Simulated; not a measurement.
**Run report: Ge$_{2}$TeSe, single-point calculation (part 2 of 2)**

Continued. System: Ge$_{2}$TeSe (R-3m, 4 atoms in the cell). Method: DFT, HSE06, plane waves, PAW, no spin polarisation; cutoff 420 eV, 4×4×4 k-mesh, fixed occupations. The structure was built on a prototype by a generator; it need not be a known phase. The geometry comes from this level: r2SCAN.

Geometry of the input (Å; fractional positions):
```
2.0543  1.1861  6.6782
-2.0543  1.1861  6.6782
0.0000  -2.3721  6.6782
Se 1.0000  0.0000  0.0000
Te 0.5000  0.5000  0.5000
Ge 0.2552  0.2552  0.2552
Ge 0.7448  0.7448  0.7448
```

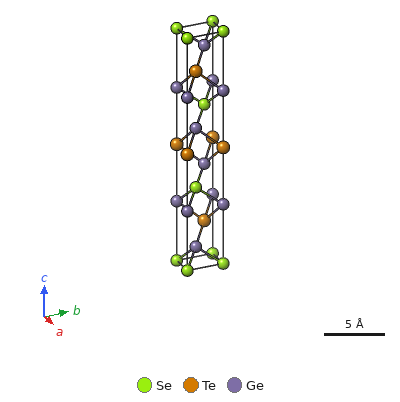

**Figure 1.** The structure (ball-and-stick view of the cell 3 times as large as that of the calculation, set on its symmetry axes, seen slightly off an axis).

### Log, continued
```
SCF iter   1: F=—  HF=-21046.832942 eV  |F-HF|=—  |Δ(HF+E_count)|=         —  Δρ=8.29e-3  dr2=4.25e-2  ethr=3.91e-8  ⟨swp⟩=8.5  Hψ=2673  notcnv=0
preconditioner: auto → none  [insulator: Δε(μ)=0.537 eV  Ē_g=9.671 eV  n_scr=28 (ndim 8)  ℏωp=16.8 eV  f_vac=0.005]
SCF iter   2: F=—  HF=-21046.801232 eV  |F-HF|=—  |Δ(HF+E_count)|=   3.17e-2  Δρ=2.50e-3  dr2=5.08e-3  ethr=3.91e-8  ⟨swp⟩=5.1  Hψ=2050  notcnv=0
SCF iter   3: F=—  HF=-21046.814978 eV  |F-HF|=—  |Δ(HF+E_count)|=   1.37e-2  Δρ=1.71e-3  dr2=2.18e-3  ethr=3.91e-8  ⟨swp⟩=5.0  Hψ=1956  notcnv=0
SCF iter   4: F=—  HF=-21046.814246 eV  |F-HF|=—  |Δ(HF+E_count)|=   7.32e-4  Δρ=5.57e-4  dr2=3.16e-4  ethr=3.91e-8  ⟨swp⟩=4.3  Hψ=1708  notcnv=0
SCF iter   5: F=—  HF=-21046.814249 eV  |F-HF|=—  |Δ(HF+E_count)|=   3.32e-6  Δρ=2.39e-4  dr2=3.14e-4  ethr=3.91e-8  ⟨swp⟩=4.1  Hψ=1592  notcnv=0
SCF iter   6: F=—  HF=-21046.814200 eV  |F-HF|=—  |Δ(HF+E_count)|=   4.92e-5  Δρ=4.70e-5  dr2=5.99e-5  ethr=3.91e-8  ⟨swp⟩=4.1  Hψ=1275  notcnv=0
SCF iter   7: F=—  HF=-21046.814482 eV  |F-HF|=—  |Δ(HF+E_count)|=   2.82e-4  Δρ=1.59e-4  dr2=5.05e-5  ethr=5.01e-9  ⟨swp⟩=4.5  Hψ=1739  notcnv=0
SCF iter   8: F=-21046.814466 eV  HF=-21046.814466 eV  |F-HF|=2.00e-7  |Δ(HF+E_count)|=   1.59e-5  Δρ=3.20e-5  dr2=2.70e-6  ethr=5.01e-9  ⟨swp⟩=4.0  Hψ=1491  notcnv=0
SCF 2 stopped early in 8 iterations: F = -21046.814466 eV  dr2 = 2.70e-6
  Residual-converged pass: ⟨swp⟩=3.0  Hψ=1085  notcnv=0  max |occ|·‖R‖ = 5.7e-6 eV (tolerance 6.7e-6 eV)  dr2=2.70e-6  dr2_onsite=1.18e-7  max |Δocc| = 0.0e0
hybrid outer 1: dexx = +1.607e-2 eV, tail = 1.49e-4 eV
Exchange kernel: α = 0.2500, screened, ω = 0.2079 Å⁻¹, Wigner–Seitz truncation, v(0) = 1037.8982 eV·Å³, q-mesh 4×4×4, nearest image of the exchange supercell L = 16.43 Å, pair-density grid 24×45×24, without the augmentation charges, whose exchange is taken in its separable form by FFT convolution over the k-point mesh (the finest that the files' search goes to), smooth part of the exact exchange by density-matrix convolution
Frozen-core exchange: fock
SCF iter   1: F=—  HF=-21046.814345 eV  |F-HF|=—  |Δ(HF+E_count)|=         —  Δρ=3.90e-5  dr2=9.55e-7  ethr=1.24e-6  ⟨swp⟩=2.9  Hψ=1018  notcnv=0
preconditioner: auto → none  [insulator: Δε(μ)=0.549 eV  Ē_g=9.655 eV  n_scr=28 (ndim 8)  ℏωp=16.8 eV  f_vac=0.005]
SCF iter   2: F=—  HF=-21046.814347 eV  |F-HF|=—  |Δ(HF+E_count)|=   2.31e-6  Δρ=1.89e-5  dr2=3.48e-7  ethr=1.25e-9  ⟨swp⟩=4.0  Hψ=1790  notcnv=0
SCF iter   3: F=—  HF=-21046.814347 eV  |F-HF|=—  |Δ(HF+E_count)|=   2.54e-7  Δρ=4.92e-6  dr2=2.05e-7  ethr=2.37e-10  ⟨swp⟩=4.0  Hψ=1383  notcnv=0
SCF iter   4: F=—  HF=-21046.814347 eV  |F-HF|=—  |Δ(HF+E_count)|=   8.33e-7  Δρ=5.84e-6  dr2=5.08e-8  ethr=2.45e-11  ⟨swp⟩=5.1  Hψ=1753  notcnv=0
SCF iter   5: F=—  HF=-21046.814347 eV  |F-HF|=—  |Δ(HF+E_count)|=   8.59e-9  Δρ=1.38e-6  dr2=4.79e-9  ethr=2.45e-11  ⟨swp⟩=3.0  Hψ=1283  notcnv=0
SCF iter   6: F=-21046.814347 eV  HF=-21046.814347 eV  |F-HF|=1.21e-9  |Δ(HF+E_count)|=   1.27e-8  Δρ=7.88e-7  dr2=1.12e-9  ethr=4.05e-12  ⟨swp⟩=4.8  Hψ=1416  notcnv=0  defer=5
SCF 3 converged in 6 iterations: F = -21046.814347 eV  dr2 = 1.12e-9
  Residual-converged pass: ⟨swp⟩=3.0  Hψ=1039  notcnv=0  max |occ|·‖R‖ = 6.3e-7 eV (tolerance 6.3e-7 eV)  dr2=1.12e-9  dr2_onsite=7.60e-10  max |Δocc| = 0.0e0
hybrid outer 2: dexx = +9.745e-7 eV, tail = 4.77e-8 eV, Δε = 2.13e-3 eV (about 6.58e-5 eV left of the loop's levels), ΔF = 2.64e-3 eV/Å (tail 8.61e-4)
hybrid SCF converged: 2 outer / 14 inner (+5 warm-up), last move |dexx| = 9.74e-7 eV, tail = 4.77e-8 eV
Stability not checked: this state was not tested for a lower state beside it, because the functional holds exact exchange (a hybrid, or Hartree-Fock), whose exchange loop this test does not read (fock_operator; see scf.lower_state_search)
Free energy (F): -21046.814347 eV
Frozen-core exchange: fock
Harris-Foulkes:  -21046.814347 eV  (|F-HF|=1.21e-9)
Internal energy: -21046.814347 eV  (E = F + TS)
E sigma→0 (E₀):  -21046.814347 eV
Fermi energy:    9.481420 eV
--- Per-component energies (eV) ---
  E_band       = -1050.657835
  E_kinetic    = 513.353192
  E_local      = -8067.116751  (includes V_loc(G=0)·N_el)
  E_nonlocal   = -80.346724
  E_hartree    = 3920.477717
  E_xc         = -305.366233
  E_vxc        = -265.716179  (∫ρ·V_xc dr)
  E_exx        = -221.400431  (= α·E_x^exact, valence–valence)
  E_paw        = -10459.119485  (= ΣΔE_a)
  E_vpaw       = -548.986228  (= ΣTr[D̂ρ^β])
  E_aug_tail   = -0.000225  (compensation charges beyond the density's cutoff)
  E_ewald      = -6345.312970
  E_core_change = -1.982436  (= ΣΔE_core)
  E_smearing   = -0.000000  (= −TS)
  E_closure    = 0.000001  (closes the sum)
  Σ components = -21046.814347   (vs F -21046.814347, Δ=3.64e-12)
--- Forces (eV/Å), atoms counted from 1 ---
  atom   1  Se     0.00000000    -0.00000000     0.00000000
  atom   2  Te     0.00000000     0.00000000    -0.00000000
  atom   3  Ge    -0.00000000     0.00000000    -0.03936142
  atom   4  Ge     0.00000000    -0.00000000     0.03936142
  max |Σ_I F_I| component: 4.73e-30 eV/Å
--- Stress (GPa, compression-positive) ---
       -0.079617       0.000000       0.000000
        0.000000      -0.079617       0.000000
        0.000000       0.000000      -0.139963
  P = ⅓ Tr σ = -0.0997 GPa (-0.997 kbar)
--- Band table (eV; the first three rows and the last of 13) ---
  k-point 0: bands = ["-42.5876", "-42.5876", "-42.5706", "-42.5706", "-42.5623", "-30.0957", "-30.0957", "-30.0912", "-30.0812", "-30.0812", "-19.1111", "-19.1111", "-19.1077", "-19.1077", "-19.0980", "-19.0980", "-19.0944", "-19.0944", "-19.0929", "-19.0925", "-6.4148", "-4.0580", "-0.9504", "3.8209", "6.6724", "6.6724", "7.0988", "7.8475", "7.8475", "9.4547", "10.0932", "10.0984", "10.0984", "13.8708", "13.8913"]
  k-point 1: bands = ["-42.5876", "-42.5875", "-42.5706", "-42.5706", "-42.5623", "-30.0963", "-30.0957", "-30.0904", "-30.0811", "-30.0797", "-19.1121", "-19.1098", "-19.1096", "-19.1072", "-19.0981", "-19.0971", "-19.0956", "-19.0943", "-19.0918", "-19.0915", "-5.8911", "-3.6987", "-0.3636", "1.7809", "4.1043", "5.9631", "6.5913", "6.8463", "7.2613", "8.5542", "10.7319", "11.7557", "12.3569", "13.3980", "13.4491"]
  k-point 2: bands = ["-42.5876", "-42.5875", "-42.5706", "-42.5706", "-42.5623", "-30.0969", "-30.0957", "-30.0897", "-30.0809", "-30.0782", "-19.1136", "-19.1117", "-19.1078", "-19.1073", "-19.0979", "-19.0970", "-19.0957", "-19.0943", "-19.0906", "-19.0904", "-5.1556", "-3.1927", "-0.0364", "-0.0263", "4.3610", "4.5796", "5.4483", "6.2266", "6.4574", "6.5386", "12.7902", "13.1236", "13.1300", "13.2307", "14.2964"]
  k-point 12: bands = ["-42.5876", "-42.5876", "-42.5706", "-42.5706", "-42.5623", "-30.0957", "-30.0957", "-30.0912", "-30.0812", "-30.0812", "-19.1096", "-19.1096", "-19.1092", "-19.1092", "-19.0972", "-19.0972", "-19.0952", "-19.0952", "-19.0929", "-19.0926", "-6.1712", "-4.7707", "0.9565", "1.7305", "6.6499", "6.6499", "7.6917", "7.6917", "8.2066", "8.5217", "11.5869", "11.5869", "11.6723", "11.6723", "11.8154"]
```

### File rho_z.tsv
```
# z_ang	rho[e/angstrom^3]
# format = dft-planar-average/11
# lattice	2.054339194	1.186073286	6.678210936
# lattice	-2.054339194	1.186073286	6.678210936
# lattice	0.000000000	-2.372146573	6.678210936
# sites	4
# site	34	2.054339194	1.186073286	6.678210936
# site	52	0.000000000	0.000000000	10.017316404
# site	32	0.000000000	0.000000000	5.112957415
# site	32	0.000000000	0.000000000	14.921675394
0.000000	8.054285e-1
0.236233	7.445963e-1
0.472467	6.064593e-1
0.708700	4.806368e-1
0.944933	4.340072e-1
1.181167	4.935029e-1
1.417400	6.415578e-1
1.653634	7.888049e-1
1.889867	8.171671e-1
2.126100	7.084400e-1
2.362334	5.689445e-1
2.598567	4.999601e-1
2.834800	5.141237e-1
3.071034	5.706564e-1
3.307267	6.241402e-1
3.543500	6.450333e-1
3.779734	6.241402e-1
4.015967	5.706564e-1
4.252200	5.141237e-1
4.488434	4.999601e-1
4.724667	5.689445e-1
4.960901	7.084400e-1
5.197134	8.171671e-1
5.433367	7.888049e-1
5.669601	6.415578e-1
5.905834	4.935029e-1
6.142067	4.340072e-1
6.378301	4.806368e-1
6.614534	6.064593e-1
6.850767	7.445963e-1
```

### File v_z.tsv
```
# z_ang	v_es[eV]	v_tot[eV]
# format = dft-planar-average/11
# xc	hse06
# density_cutoff_ev	1680
# datasets	Se=:simpson_from_first_knot:soft:fock:shift=0	Te=:simpson_from_first_knot:soft:fock:shift=0	Ge=:simpson_from_first_knot:soft:fock:shift=0
# lattice	2.054339194	1.186073286	6.678210936
# lattice	-2.054339194	1.186073286	6.678210936
# lattice	0.000000000	-2.372146573	6.678210936
# sites	4
# site	34	2.054339194	1.186073286	6.678210936
# site	52	0.000000000	0.000000000	10.017316404
# site	32	0.000000000	0.000000000	5.112957415
# site	32	0.000000000	0.000000000	14.921675394
0.000000	7.545637e0	-4.787458e-1
0.236233	7.406984e0	-6.203346e-1
0.472467	7.077737e0	-9.609288e-1
0.708700	6.689045e0	-1.374103e0
0.944933	6.306238e0	-1.793503e0
1.181167	5.978115e0	-2.164004e0
1.417400	5.716543e0	-2.467116e0
1.653634	5.514355e0	-2.700099e0
1.889867	5.405024e0	-2.825012e0
2.126100	5.445488e0	-2.794042e0
2.362334	5.728508e0	-2.520521e0
2.598567	6.296408e0	-1.953914e0
2.834800	7.070318e0	-1.164446e0
3.071034	7.900885e0	-3.104731e-1
3.307267	8.577346e0	3.792933e-1
3.543500	8.845458e0	6.496814e-1
3.779734	8.577346e0	3.792933e-1
4.015967	7.900885e0	-3.104731e-1
4.252200	7.070318e0	-1.164446e0
4.488434	6.296408e0	-1.953914e0
4.724667	5.728508e0	-2.520521e0
4.960901	5.445488e0	-2.794042e0
5.197134	5.405024e0	-2.825012e0
5.433367	5.514355e0	-2.700099e0
5.669601	5.716543e0	-2.467116e0
5.905834	5.978115e0	-2.164004e0
6.142067	6.306238e0	-1.793503e0
6.378301	6.689045e0	-1.374103e0
6.614534	7.077737e0	-9.609288e-1
6.850767	7.406984e0	-6.203346e-1
```

### Results in brief

| quantity | value |
| --- | --- |
| outcome | converged |
| space group (tolerance 0.01 Å) | R-3m (166) |
| electrons treated | 60 |
| free energy | −21046.8143 eV |
| Fermi energy | 9.481 eV |
| gap on the k-point mesh | 0.55 eV |
| pressure | −0.10 GPa |
| largest force (length of the vector) | 0.039 eV/Å |
| hardware | 4 threads of an x86-64 CPU, shared host |
| wall time | 91 s (CPU time 4.1 min) |
| peak memory | 2 GiB |

### Remarks

Warnings of the run: the exchange loop's threshold is looser than advised for the stress; the SCF threshold is looser than advised for the printed stress.
